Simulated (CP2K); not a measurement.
Geometry relaxation, with input and output: BN (part 2 of 4)

BN (4 atoms in the cell); DFTB (no charge self-consistency), tables shipped with the program (CP2K 2026.2); 9×9×5 k-mesh. The structure was built on a prototype by a generator. The geometry comes from this level: r2SCAN.

Geometry of the input (Å; fractional positions):
```
2.4913  0.0000  0.0000
-1.2457  2.1576  0.0000
0.0000  0.0000  4.0011
B  0.0000  -0.0000  -0.0000
B  0.0000  -0.0000  0.5000
N  0.3333  0.6667  0.2500
N  0.6667  0.3333  0.7500
```

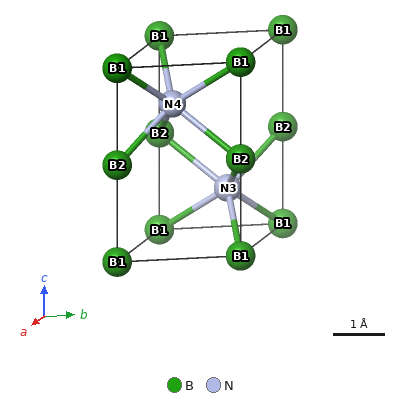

**Figure 1.** The starting structure (ball-and-stick view of the cell of the calculation, seen slightly off an axis; atoms are numbered from 1 in the order of the input).

### What the program printed, continued
```
 STRESS| Analytical stress tensor [bar]
 STRESS|                        x                   y                   z
 STRESS|      x        9.35840475841E+05  -2.59245968082E+04  -5.56929408289E-06
 STRESS|      y       -2.59245968082E+04   9.06378612184E+05   4.58479071495E-06
 STRESS|      z       -5.56929408289E-06   4.58479071495E-06   1.25949374261E+06
 STRESS| 1/3 Trace                                             1.03390427688E+06
 STRESS| Determinant                                           1.06748859049E+18

 STRESS| Eigenvectors and eigenvalues of the analytical stress tensor [bar]
 STRESS|                        1                   2                   3
 STRESS| Eigenvalues   8.91292014400E+05   9.50927073625E+05   1.25949374261E+06
 STRESS|      x           0.502973180842      0.864302018599     -0.000000000018
 STRESS|      y           0.864302018599     -0.502973180842      0.000000000014
 STRESS|      z          -0.000000000003      0.000000000023      1.000000000000

 SPGR STRESS| Symmetrized stress tensor [GPa]
 SPGR STRESS|                        x                   y                   z
 SPGR STRESS|      x        9.12446812385E+01   1.72127782153E+00  -2.23627974764E-26
 SPGR STRESS|      y        1.72127782153E+00   9.31898508697E+01  -3.09454469491E-26
 SPGR STRESS|      z       -2.23627974764E-26  -3.09454469491E-26   1.25949374261E+02
 SPGR STRESS| 1/3 Trace                                             1.03461302123E+02
 SPGR STRESS| Determinant                                           1.07058422080E+06

 SPGR STRESS| Eigenvectors and eigenvalues of the symmetrized stress tensor [GPa]
 SPGR STRESS|                        1                   2                   3
 SPGR STRESS| Eigenvalues   9.02402181127E+01   9.41943139954E+01   1.25949374261E+02
 SPGR STRESS|      x           0.863694940814      0.504014929552     -0.000000000000
 SPGR STRESS|      y          -0.504014929552      0.863694940814     -0.000000000000
 SPGR STRESS|      z           0.000000000000      0.000000000000      1.000000000000

 OPT| **************************************************************************
 OPT| Step number                                                              1
 OPT| Optimization method                                                   BFGS
 OPT| Total energy [hartree]                                       -6.6148442827
 OPT| Internal pressure [bar]                                 1034613.0212290139
 OPT| Effective energy change [hartree]                            -0.0591955180
 OPT| Predicted energy change [hartree]                            -0.0356821983
 OPT| Scaling factor                                                0.0000000000
 OPT| Step size                                                     0.1816667802
 OPT| Trust radius                                                  0.4724315332
 OPT| Decrease in energy                                                     YES
 OPT| Used time [s]                                                        0.661
 OPT|
 OPT| Maximum step size                                             0.1816667802
 OPT| Convergence limit for maximum step size                       0.0030000000
 OPT| Maximum step size is converged                                          NO
 OPT|
 OPT| RMS step size                                                 0.0629657740
 OPT| Convergence limit for RMS step size                           0.0015000000
 OPT| RMS step size is converged                                              NO
 OPT|
 OPT| Maximum gradient                                              0.1183154545
 OPT| Convergence limit for maximum gradient                        0.0003000000
 OPT| Maximum gradient is converged                                           NO
 OPT|
 OPT| RMS gradient                                                  0.0424070766
 OPT| Convergence limit for RMS gradient                            0.0003000000
 OPT| RMS gradient is converged                                               NO
 OPT|
 OPT| Pressure deviation [bar]                                1034613.0212290139
 OPT| Pressure tolerance [bar]                                    300.0000000000
 OPT| Pressure is converged                                                   NO
 OPT| **************************************************************************
 OPT| Estimated peak process memory after this step [MiB]                    201

 --------------------------
 OPTIMIZATION STEP:      2
 --------------------------

 CELL| Volume [angstrom^3]:                                            28.213974
 CELL| Vector a [angstrom]:       2.741     0.000     0.000   |a| =     2.741414
 CELL| Vector b [angstrom]:      -1.242     2.446     0.000   |b| =     2.743615
 CELL| Vector c [angstrom]:      -0.000    -0.000     4.207   |c| =     4.207029
 CELL| Angle (b,c), alpha [degree]:                                    90.000000
 CELL| Angle (a,c), beta  [degree]:                                    90.000000
 CELL| Angle (a,b), gamma [degree]:                                   116.919545
 CELL| Numerically orthorhombic:                                              NO
 CELL| Periodicity                                                           XYZ

 Extrapolation method: ASPC

 Number of electrons:                                                         16
 Number of occupied orbitals:                                                  8
 Number of molecular orbitals:                                                16

 Number of orbital functions:                                                 16
 Number of independent orbital functions:                                     16

 Diagonalization                       Time:      0.28             -6.6687057181
  Core Hamiltonian energy:                                     -6.94693700484012
  Repulsive potential energy:                                   0.27823128677445
  Dispersion energy:                                            0.00000000000000
  Electronic entropic energy:                                  -0.00000000000000
  Fermi energy:                                                -0.18300054001826

  Total energy:                                                -6.66870571806568

 ENERGY| Total FORCE_EVAL ( QS ) energy [hartree]             -6.668705718065675

 FORCES| Atomic forces [hartree/bohr]
 FORCES|   Atom     x               y               z               |f|
 FORCES|      1 -7.52337274E-13  3.88477154E-13 -1.70029968E-13   8.63618007E-13
 FORCES|      2 -4.77593617E-12 -1.90590731E-12 -8.85103928E-13   5.21780202E-12
 FORCES|      3 -6.95318026E-03  4.41066221E-03  1.22532403E-12   8.23411542E-03
 FORCES|      4  6.95318026E-03 -4.41066220E-03 -1.70200158E-13   8.23411542E-03
 FORCES| Sum    -7.80625564E-18 -3.46944695E-17 -1.00253496E-17
 FORCES| Total atomic force                                       3.69479563E-17

 STRESS| Analytical stress tensor [bar]
 STRESS|                        x                   y                   z
 STRESS|      x        8.84003423461E+04  -3.23301340825E+04  -4.41560505869E-06
 STRESS|      y       -3.23301340825E+04   5.33899258173E+04   7.99358947994E-06
 STRESS|      z       -4.41560505869E-06   7.99358947994E-06   4.29167594859E+05
 STRESS| 1/3 Trace                                             1.90319287674E+05
 STRESS| Determinant                                           1.57695493343E+15

 STRESS| Eigenvectors and eigenvalues of the analytical stress tensor [bar]
 STRESS|                        1                   2                   3
 STRESS| Eigenvalues   3.41300706903E+04   1.07660197473E+05   4.29167594859E+05
 STRESS|      x           0.511792421437      0.859109141704     -0.000000000015
 STRESS|      y           0.859109141704     -0.511792421437      0.000000000023
 STRESS|      z          -0.000000000012      0.000000000025      1.000000000000

 SPGR STRESS| Symmetrized stress tensor [GPa]
 SPGR STRESS|                        x                   y                   z
 SPGR STRESS|      x        7.13242149490E+00   3.96820667589E-01  -4.18865669610E-18
 SPGR STRESS|      y        3.96820667589E-01   7.55063148986E+00  -1.91303716351E-16
 SPGR STRESS|      z       -4.18865669610E-18  -1.91303716351E-16   4.29167594859E+01
 SPGR STRESS| 1/3 Trace                                             1.91999374902E+01
 SPGR STRESS| Determinant                                           2.30449349606E+03

 SPGR STRESS| Eigenvectors and eigenvalues of the symmetrized stress tensor [GPa]
 SPGR STRESS|                        1                   2                   3
 SPGR STRESS| Eigenvalues   6.89298269051E+00   7.79007029425E+00   4.29167594859E+01
 SPGR STRESS|      x           0.856208604625      0.516630259825     -0.000000000000
 SPGR STRESS|      y          -0.516630259825      0.856208604625     -0.000000000000
 SPGR STRESS|      z          -0.000000000000      0.000000000000      1.000000000000

 OPT| **************************************************************************
 OPT| Step number                                                              2
 OPT| Optimization method                                                   BFGS
 OPT| Total energy [hartree]                                       -6.6687057181
 OPT| Internal pressure [bar]                                  191999.3749022891
 OPT| Effective energy change [hartree]                            -0.0538614354
 OPT| Predicted energy change [hartree]                            -0.0497816951
 OPT| Scaling factor                                                0.0000000000
 OPT| Step size                                                     0.3640209155
 OPT| Trust radius                                                  0.4724315332
 OPT| Decrease in energy                                                     YES
 OPT| Used time [s]                                                        0.650
 OPT|
 OPT| Maximum step size                                             0.3640209155
 OPT| Convergence limit for maximum step size                       0.0030000000
 OPT| Maximum step size is converged                                          NO
 OPT|
 OPT| RMS step size                                                 0.1304334262
 OPT| Convergence limit for RMS step size                           0.0015000000
 OPT| RMS step size is converged                                              NO
 OPT|
 OPT| Maximum gradient                                              0.0349346037
 OPT| Convergence limit for maximum gradient                        0.0003000000
 OPT| Maximum gradient is converged                                           NO
 OPT|
 OPT| RMS gradient                                                  0.0088706504
 OPT| Convergence limit for RMS gradient                            0.0003000000
 OPT| RMS gradient is converged                                               NO
 OPT|
 OPT| Pressure deviation [bar]                                 191999.3749022891
 OPT| Pressure tolerance [bar]                                    300.0000000000
 OPT| Pressure is converged                                                   NO
 OPT| **************************************************************************
 OPT| Estimated peak process memory after this step [MiB]                    203

 --------------------------
 OPTIMIZATION STEP:      3
 --------------------------

 CELL| Volume [angstrom^3]:                                            29.194904
 CELL| Vector a [angstrom]:       2.771     0.000     0.000   |a| =     2.770535
 CELL| Vector b [angstrom]:      -1.241     2.480     0.000   |b| =     2.773268
 CELL| Vector c [angstrom]:      -0.000    -0.000     4.249   |c| =     4.249141
 CELL| Angle (b,c), alpha [degree]:                                    90.000000
 CELL| Angle (a,c), beta  [degree]:                                    90.000000
 CELL| Angle (a,b), gamma [degree]:                                   116.589991
 CELL| Numerically orthorhombic:                                              NO
 CELL| Periodicity                                                           XYZ

 Extrapolation method: ASPC

 Number of electrons:                                                         16
 Number of occupied orbitals:                                                  8
 Number of molecular orbitals:                                                16

 Number of orbital functions:                                                 16
 Number of independent orbital functions:                                     16

 Diagonalization                       Time:      0.27             -6.6713035774
  Core Hamiltonian energy:                                     -6.92991500533981
  Repulsive potential energy:                                   0.25861142797048
  Dispersion energy:                                            0.00000000000000
  Electronic entropic energy:                                  -0.00000000000000
  Fermi energy:                                                -0.19040078934915

  Total energy:                                                -6.67130357736933

 ENERGY| Total FORCE_EVAL ( QS ) energy [hartree]             -6.671303577369326

 FORCES| Atomic forces [hartree/bohr]
 FORCES|   Atom     x               y               z               |f|
 FORCES|      1  2.57131166E-12  1.11383399E-12 -2.94412449E-12   4.06449736E-12
 FORCES|      2  7.77148043E-13 -1.28610922E-13  1.87126313E-12   2.03030183E-12
 FORCES|      3 -9.32543838E-03  5.99710553E-03  7.23923654E-13   1.10873385E-02
 FORCES|      4  9.32543837E-03 -5.99710553E-03  3.48935162E-13   1.10873385E-02
 FORCES| Sum     8.67361738E-18 -4.77048956E-17 -2.54207822E-18
 FORCES| Total atomic force                                       4.85535875E-17

 STRESS| Analytical stress tensor [bar]
 STRESS|                        x                   y                   z
 STRESS|      x       -1.76755256504E+04  -2.25260643609E+04  -6.76183562833E-06
 STRESS|      y       -2.25260643609E+04  -4.21847294013E+04   1.08224499189E-05
 STRESS|      z       -6.76183562833E-06   1.08224499189E-05   3.19224150852E+05
 STRESS| 1/3 Trace                                             8.64546319333E+04
 STRESS| Determinant                                           7.60435632303E+13

 STRESS| Eigenvectors and eigenvalues of the analytical stress tensor [bar]
 STRESS|                        1                   2                   3
 STRESS| Eigenvalues  -5.55738176409E+04  -4.28643741083E+03   3.19224150852E+05
 STRESS|      x           0.510940400386      0.859616139479     -0.000000000022
 STRESS|      y           0.859616139479     -0.510940400386      0.000000000031
 STRESS|      z          -0.000000000016      0.000000000035      1.000000000000

[...]
------------------
 OPTIMIZATION STEP:      9
 --------------------------

 CELL| Volume [angstrom^3]:                                            29.495545
 CELL| Vector a [angstrom]:       2.673     0.000     0.000   |a| =     2.673258
 CELL| Vector b [angstrom]:      -1.251     2.368     0.000   |b| =     2.677775
 CELL| Vector c [angstrom]:       0.000     0.000     4.660   |c| =     4.660014
 CELL| Angle (b,c), alpha [degree]:                                    90.000000
 CELL| Angle (a,c), beta  [degree]:                                    90.000000
 CELL| Angle (a,b), gamma [degree]:                                   117.845830
 CELL| Numerically orthorhombic:                                              NO
 CELL| Periodicity                                                           XYZ

 Extrapolation method: ASPC

 Number of electrons:                                                         16
 Number of occupied orbitals:                                                  8
 Number of molecular orbitals:                                                16

 Number of orbital functions:                                                 16
 Number of independent orbital functions:                                     16

 Diagonalization                       Time:      0.28             -6.6848684168
  Core Hamiltonian energy:                                     -6.92251931857834
  Repulsive potential energy:                                   0.23765090177333
  Dispersion energy:                                            0.00000000000000
  Electronic entropic energy:                                  -0.00000000382141
  Fermi energy:                                                -0.20398571772311

  Total energy:                                                -6.68486841680500

 ENERGY| Total FORCE_EVAL ( QS ) energy [hartree]             -6.684868416805004

 FORCES| Atomic forces [hartree/bohr]
 FORCES|   Atom     x               y               z               |f|
 FORCES|      1 -1.61563311E-12  6.27005011E-13 -7.96693701E-13   1.90738735E-12
 FORCES|      2 -1.62112345E-12  2.83814360E-13  1.19738473E-12   2.03526952E-12
 FORCES|      3 -4.70209436E-03  3.13609824E-03  1.07029948E-12   5.65197342E-03
 FORCES|      4  4.70209436E-03 -3.13609824E-03 -1.47090611E-12   5.65197343E-03
 FORCES| Sum     3.55618313E-17 -5.98479599E-17  8.43978798E-17
 FORCES| Total atomic force                                       1.09404864E-16

 STRESS| Analytical stress tensor [bar]
 STRESS|                        x                   y                   z
 STRESS|      x        6.21719784955E+04  -3.23452341585E+04   4.18306403294E-07
 STRESS|      y       -3.23452341585E+04   2.28410295284E+04   1.34276230801E-05
 STRESS|      z        4.18306403294E-07   1.34276230801E-05   2.74904970305E+04
 STRESS| 1/3 Trace                                             3.75011683515E+04
 STRESS| Determinant                                           1.02775373974E+13

 STRESS| Eigenvectors and eigenvalues of the analytical stress tensor [bar]
 STRESS|                        1                   2                   3
 STRESS| Eigenvalues   4.65224322891E+03   2.74904970305E+04   8.03607647950E+04
 STRESS|      x           0.490150531082      0.000000000358      0.871637801429
 STRESS|      y           0.871637801429      0.000000000397     -0.490150531082
 STRESS|      z          -0.000000000521      1.000000000000     -0.000000000118
```

Run time: the CP2K run behind this (4 atoms in its input) took 9.8 s (wall time) on 2 threads of Intel Xeon at 2.6 GHz (Ice Lake). Command: `cp2k.psmp -i run.inp`. The host was shared, so the time is rough.
